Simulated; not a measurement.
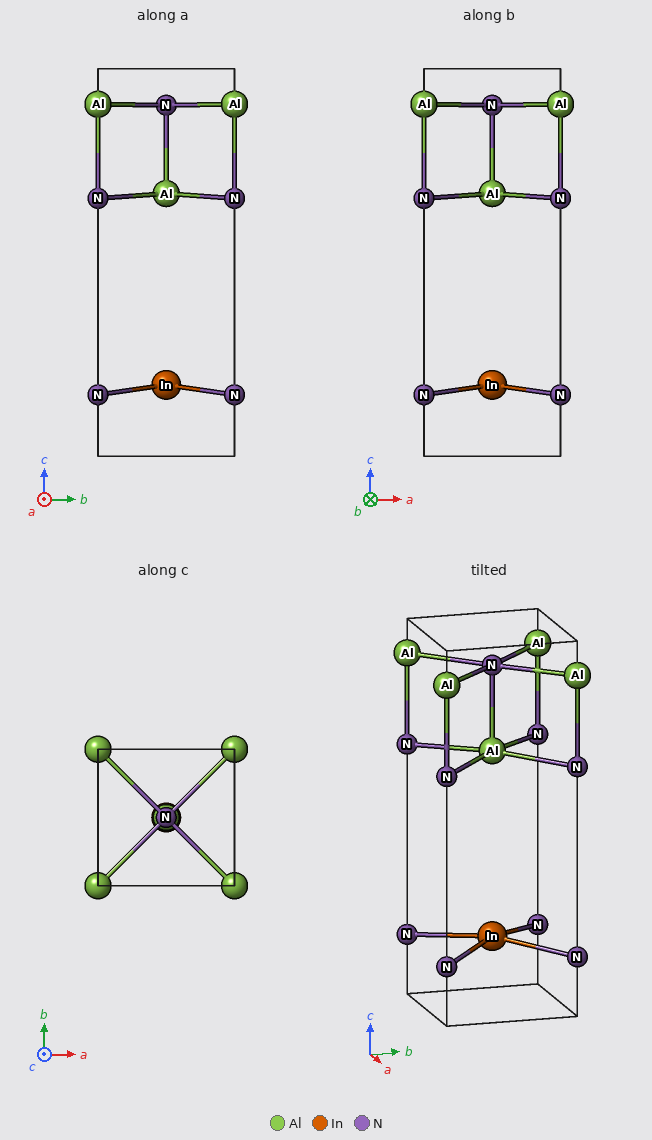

View along the a axis, along the b axis, along the c axis and slightly off an axis, drawn as a ball-and-stick model. Atoms at the boundary of the conventional unit cell (the box) are drawn once for each face, edge or corner they touch.

Lattice parameters: a = 2.9913 Å, b = 2.9913 Å, c = 8.4877 Å, α = 90.000°, β = 90.000°, γ = 90.000°.

Question: Record the structure as a CIF with its space group and independent sites, with free fractional coordinates to two decimals.

Answer:
```cif
data_structure
_symmetry_space_group_name_H-M 'P 4 m m'
_symmetry_Int_Tables_number 99
_cell_length_a 2.9913
_cell_length_b 2.9913
_cell_length_c 8.4877
_cell_angle_alpha 90.000
_cell_angle_beta 90.000
_cell_angle_gamma 90.000
_cell_volume 75.94
loop_
_atom_site_label
_atom_site_type_symbol
_atom_site_symmetry_multiplicity
_atom_site_Wyckoff_symbol
_atom_site_fract_x
_atom_site_fract_y
_atom_site_fract_z
_atom_site_occupancy
Al1 Al 1 a 0.00 0.00 0.91 1
Al2 Al 1 b 0.50 0.50 0.68 1
In1 In 1 b 0.50 0.50 0.18 1
N1 N 1 a 0.00 0.00 0.67 1
N2 N 1 a 0.00 0.00 0.16 1
N3 N 1 b 0.50 0.50 0.91 1
```

Its origin is a structure type filled with these elements by a generator (whether the compound takes this form wasn't checked). It is drawn as it came out of a relaxation with DFT PBE, scalar-relativistic, plane waves, PAW.

The PBE cell relaxation behind this (6 atoms in its input) took 2.5 min of wall time on one thread of AMD EPYC (Zen 3), with a peak memory of 0.45 GiB. The command was `dft run input.yaml --threads 1 --pin off --max-ram 2560MiB --backend cpu --events-out ev --progress --plain --runs-dir out`. The host was shared with other jobs. The program was a development build.
